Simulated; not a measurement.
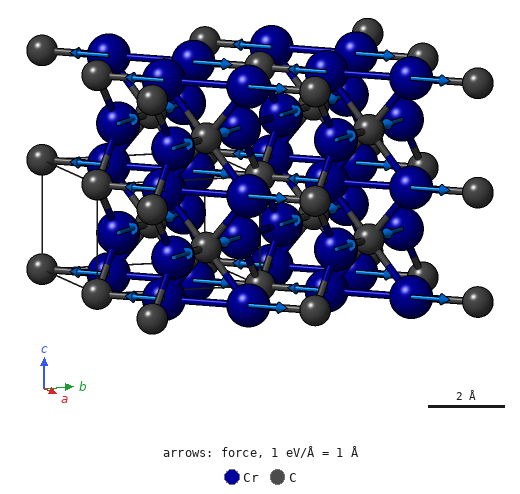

Starting geometry of crystalline Cr2C (built on the rutile_136 type) (coarse preliminary run) with the computed forces as blue arrows. A ball-and-stick model of the cell of the calculation, repeated 2 × 2 × 2 with one cell outlined, seen slightly off an axis.

Case: rutile type (P4_2/mnm, No. 136).

Theory: DFT PBE, scalar-relativistic, plane waves, PAW. Settings: plane-wave cutoff 420 eV; k-point mesh 4 × 4 × 6; occupations gaussian; smearing width 0.1 eV; no spin polarisation; cell and atoms relaxed; force threshold 0.04 eV/Å; at most 70 steps.

Is this structure relaxed? If not, where do the atoms go?

Answer. It isn't relaxed: the largest force vector, on Cr atoms, is 1.17 eV/Å. The atoms end up moving mostly along the starting forces (cosine between the two patterns 1.00). The largest moves relative to the cell, 0.050 Å, are those of Cr atoms. C stays in place. The volume changes by +1.4 %, with a = b 4.532 → 4.642 Å (+2.4 %), c 2.919 → 2.821 Å (−3.3 %). Among the contacts that change: Cr–Cr 2.487 → 2.647 Å, C–Cr 1.917 → 1.934 Å, Cr–Cr 2.743 → 2.753 Å. Among the angles between lasting bonds that change: C–Cr–C 99.1° → 93.7°, Cr–C–Cr 99.1° → 93.7°, Cr–C–Cr 80.9° → 86.3°. The space group stays P4_2/mnm (No. 136). After 3 accepted moves (4 points after the start) the energy has fallen by 37.2 meV per atom. The largest force component goes from 0.82 to 0.027 eV/Å. Pressure: 6.11 GPa at the start and 0.07 GPa at the end. At 1 point the geometry stayed and the basis and grid were re-selected for the new cell (energy shift of 0.5 meV per atom at most each time). The run took 19 s on 1 thread of Arm Neoverse V1 (shared host), peak memory 0.35 GiB.
